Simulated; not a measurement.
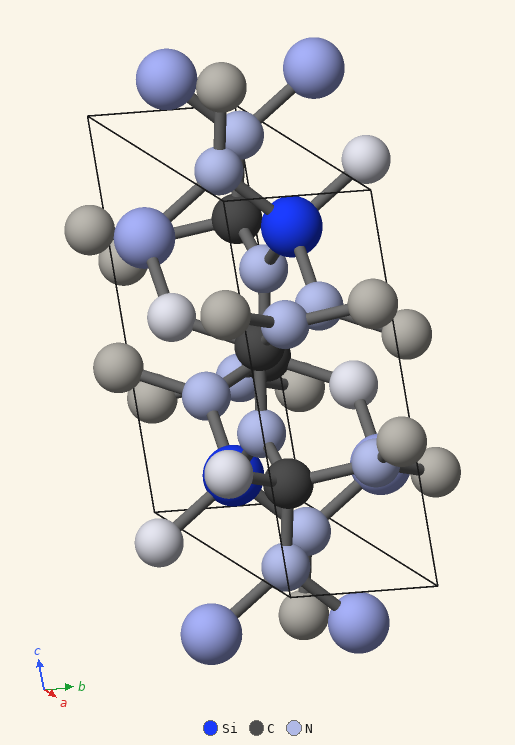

This ball-and-stick model is shown slightly off an axis. One conventional unit cell is framed, with atoms on its boundary repeated. Periodic images bonded to atoms of the box are shown as well, in fainter colours.

SiC₂N₄, space group P2_1/m (No. 11), a = 6.779 Å, b = 2.579 Å, c = 6.865 Å, α = 90.00°, β = 119.10°, γ = 90.00°. The cell started as a structure type filled with these elements by a generator (whether the compound takes this form wasn't checked). Earlier steps of the study, as a rule a relaxation of our own, may have changed the cell and positions, so they can lie some per cent off the listed ones. A calculation with the program used it as input.

This one geometry was computed with an electronic-structure code (DFT, plane waves, PAW) at four levels of theory: PBE0, r2SCAN, HSE06 and PBE. It was relaxed beforehand with r2SCAN.

Which level gives the highest pressure at this volume, and what does that say about its equilibrium volume?

Highest: PBE (5.7 GPa), which points to the largest equilibrium volume. Lowest, with the smallest volume: PBE0 (-4.1 GPa) and HSE06 (-4.0 GPa). Levels within 0.5 GPa of each other can't be told apart.

How does the band gap change with the level of theory?

PBE: a gap of 2.51 eV, indirect; r2SCAN: a gap of 2.98 eV, indirect; HSE06: a gap of 3.95 eV, indirect; PBE0: a gap of 4.72 eV, indirect.

Collect the results in a table.

| level | cutoff (eV) | k-mesh of the run's cell | gap (eV) | pressure (GPa) |
| --- | --- | --- | --- | --- |
| PBE0 | 420 | 4×6×4 | 4.72 | -4.1 |
| r2SCAN | 500 | 4×10×4 | 2.98 | 0.0 |
| HSE06 | 420 | 4×6×4 | 3.95 | -4.0 |
| PBE | 420 | 4×10×4 | 2.51 | 5.7 |

Gaps are taken on the k-mesh, the band path or extra points of each run.

Wall times with 14 atoms in the input: PBE band structure, 5.5 s; r2SCAN single point, 6 s; HSE06 single point, 87 s; PBE0 single point, 1.9 min. They ran on one NVIDIA H100 GPU, with 2 threads of AMD EPYC 7R13 (Zen 3). Each time covers all that its run computed. The hosts were shared, so the times are rough. The program was a development build.
